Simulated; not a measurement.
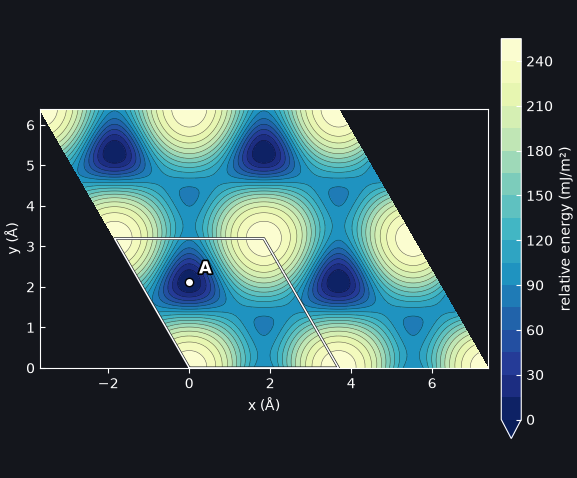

A bilayer of two TiTe₂ sheets of the 1H type, the upper one turned by 180 degrees about the normal (6 atoms in the cell). The upper layer of a bilayer is slid over the lower one; relaxed at each slide: the heights of all atoms; the origin of the map has Te6 above Te2. Places are given modulo a cell vector. The map is drawn in real space over the plane of the slide. Grid: 6 × 6 points; 10 points were computed and 26 follow by symmetry. Energies: mJ/m², counted from the lowest grid point. Theory: DFT PBE+D3(BJ), scalar-relativistic, plane waves, PAW. Settings: cutoff 420 eV, k-mesh 9×9×1, gaussian smearing 0.05 eV, no spin polarisation.

The picture shows filled contours, the outline of one cell of the 2 × 2 shown, the point A. Between grid points the surface is interpolated.

Q: Find the lowest pass out of the well at A.

A: The easiest path leads from the well at (2/6, 4/6) of the cell vectors to the well at (4/6, 2/6) of the cell vectors, about 85 mJ/m² higher. Its highest point lies about 101 mJ/m² above the bottom of the first well on the interpolated surface, at about (0.55, 0.10) of the cell vectors. Seen from the upper well the barrier is about 15 mJ/m². This is the barrier on the constrained surface; relaxing the other coordinates would change it.

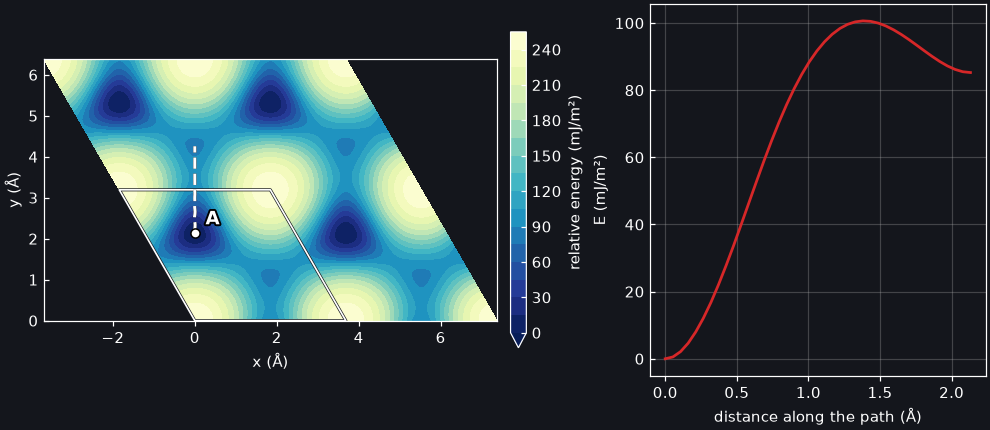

In the figure: filled contours, a line along the lowest path, the outline of one cell of the 2 × 2 shown, the energy along the path at the right. Between grid points the surface is interpolated.

Cost: the run behind this (6 atoms in its input) took 28 min on one thread of Intel Xeon Platinum 8488C (Sapphire Rapids). The command was `dft run input.yaml --threads 1 --pin off --max-ram 3072MiB --backend cpu --events-out ev --progress --plain --runs-dir out`. The host was shared with other jobs. The program was a development build.
